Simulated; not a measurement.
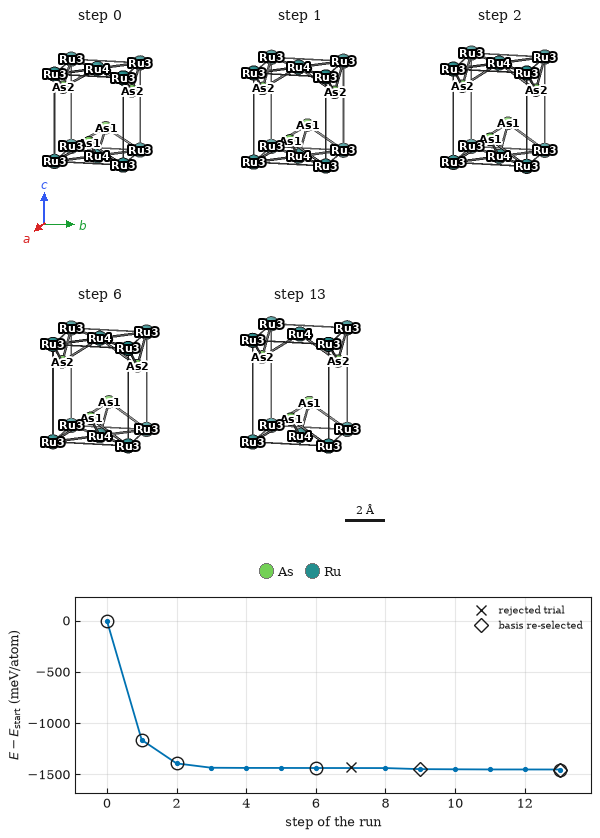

Frames of a relaxation of solid AsRu (built on the litharge_129 type) (coarse preliminary run), marked on the history of the run. A ball-and-stick model of the cell of the calculation, seen slightly off an axis.

Case: litharge type (P4/nmm, No. 129).

Computed with an electronic-structure code, DFT PBE, scalar-relativistic, plane waves, PAW. (plane-wave cutoff 420 eV; k-point mesh 6 × 6 × 4; occupations gaussian; smearing width 0.1 eV; no spin polarisation; cell and atoms relaxed; force threshold 0.04 eV/Å; at most 70 steps)

> What happens along the run?

After 10 accepted moves (13 points after the start) the energy has fallen by 1452 meV per atom. Largest force component: 10 eV/Å at the start, 0.011 eV/Å at the end. The pressure goes from 96.28 to 0.18 GPa. The line search rejected the trial step at point 7 of the run, counted from 0. The SCF was repeated twice at an unchanged geometry on a basis and grid sized afresh for the cell, which shifted the energy by 10.5 meV per atom at most. The largest moves relative to the cell, 0.053 Å, are those of As1 and As2. As2 goes along −c. Ru stays in place. The drawn cell changes as follows: a = b 3.668 → 4.045 Å (+10.3 %), c 4.634 → 5.399 Å (+16.5 %); the volume changes by +41.7 %. Some distances before and after: As1–Ru3 2.133 → 2.417 Å, Ru3–Ru4 2.593 → 2.860 Å. Bond angles that change, for instance: Ru3–As1–Ru3 118.6° → 113.6°, As1–Ru3–As1 118.6° → 113.6°, As1–Ru3–As2 105.1° → 107.4°. The space group stays P4/nmm (No. 129). The run took 34 s on 1 thread of Intel(R) Xeon(R) 6975P-C (Granite Rapids), with other jobs on the host, peak memory 0.46 GiB. Energy changes below include the shifts from bases selected anew. From step 0 to 1: As atoms move most (0.12 Å), volume +12.3 %, energy −1163 meV per atom. From step 1 to 2: As atoms move most (0.04 Å), volume +8.8 %, energy −229 meV per atom. From step 2 to 6: As atoms move most (0.04 Å), volume +9.3 %, energy −45.1 meV per atom. From step 6 to 13: As atoms move most (0.09 Å), volume +6.2 %, energy −14.6 meV per atom.

```
step  E − E(0), meV/atom  largest force component, eV/Å  pressure, GPa  volume, Å³/atom                      note
   0                0.00                        10.0023          96.28           15.584                          
   1            -1162.95                         3.4155          32.34           17.505                          
   2            -1392.10                         1.0009          11.14           19.039                          
   3            -1434.68                         0.1635           1.90           20.500                          
   4            -1436.34                         0.0807          -0.09           20.687                          
   5            -1436.65                         0.0742           0.02           20.688                          
   6            -1437.21                         0.0664          -0.11           20.808                          
   7            -1431.50                         0.1680          -0.26           21.273                  rejected
   8            -1437.77                         0.0161          -0.06           20.888                          
   9            -1448.24                         0.0073           0.97           20.888  same geometry, new basis
  10            -1449.79                         0.0059           0.55           21.199                          
  11            -1451.32                         0.0236           0.08           21.801                          
  12            -1451.50                         0.0109           0.20           22.089                          
  13            -1451.78                         0.0107           0.18           22.089  same geometry, new basis
```
